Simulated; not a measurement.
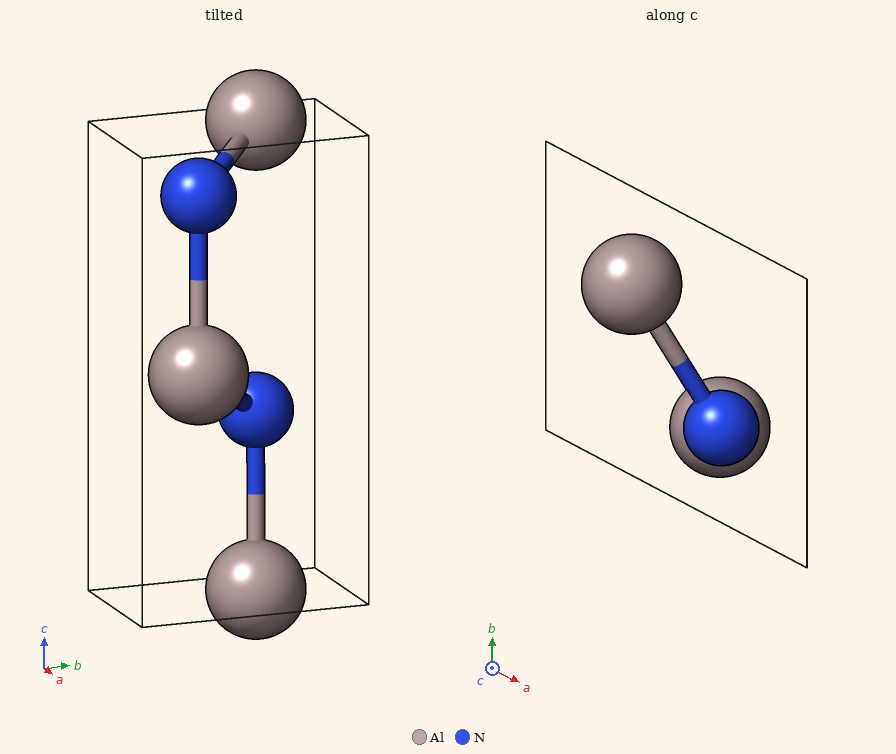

The image is a ball-and-stick drawing of a crystal, viewed slightly off an axis and along the c axis. The parallelepiped is the unit cell.

AlN, a = 3.108 Å, b = 3.040 Å, c = 4.979 Å, α = 90.00°, β = 90.00°, γ = 117.84°. Strictly the space group is P2_1 (No. 4, within 0.01 Å). It is a distorted form of a primitive hexagonal structure, space group P6_3mc (No. 186) within 0.25 Å: wurtzite. Starting structure: a structure type filled with these elements by a generator (whether the compound takes this form wasn't checked). The cell was then strained or its atoms displaced on purpose. It went into a calculation with the program.

This one geometry was computed with an electronic-structure code (DFT, plane waves, PAW) at three levels of theory: PBE, HSE06 and r2SCAN. It was relaxed with r2SCAN and then strained.

Q: Which level gives the highest pressure at this volume, and what does that say about its equilibrium volume?

A: Highest: PBE (4.7 GPa), which points to the largest equilibrium volume. Lowest, with the smallest volume: HSE06 (-0.6 GPa). Levels within 0.5 GPa of each other can't be told apart.

Q: How does the band gap change with the level of theory?

A: PBE: a gap of 4.21 eV, direct; r2SCAN: a gap of 4.86 eV, direct; HSE06: a gap of 5.58 eV, direct.

Q: Collect the results in a table.

A:
| level | cutoff (eV) | k-mesh of the run's cell | gap (eV) | pressure (GPa) |
| --- | --- | --- | --- | --- |
| PBE | 420 | 12×12×6 | 4.21 | 4.7 |
| HSE06 | 420 | 6×6×4 | 5.58 | -0.6 |
| r2SCAN | 500 | 12×12×6 | 4.86 | 0.0 |

Gaps are taken on the k-mesh, the band path or extra points of each run.

Wall times with 4 atoms in the input: PBE single point, 6 s; r2SCAN single point, 14 s; HSE06 single point, 37 s. They ran on 2 threads of Intel Xeon Platinum 8488C (Sapphire Rapids). Launch command: `dft run input.yaml --threads 2 --pin off --max-ram 2211MiB --backend cpu --events-out ev --progress --plain --runs-dir out`. The times give a sense of scale, and aren't a controlled comparison. The hosts were shared with other jobs. The program was a development build.
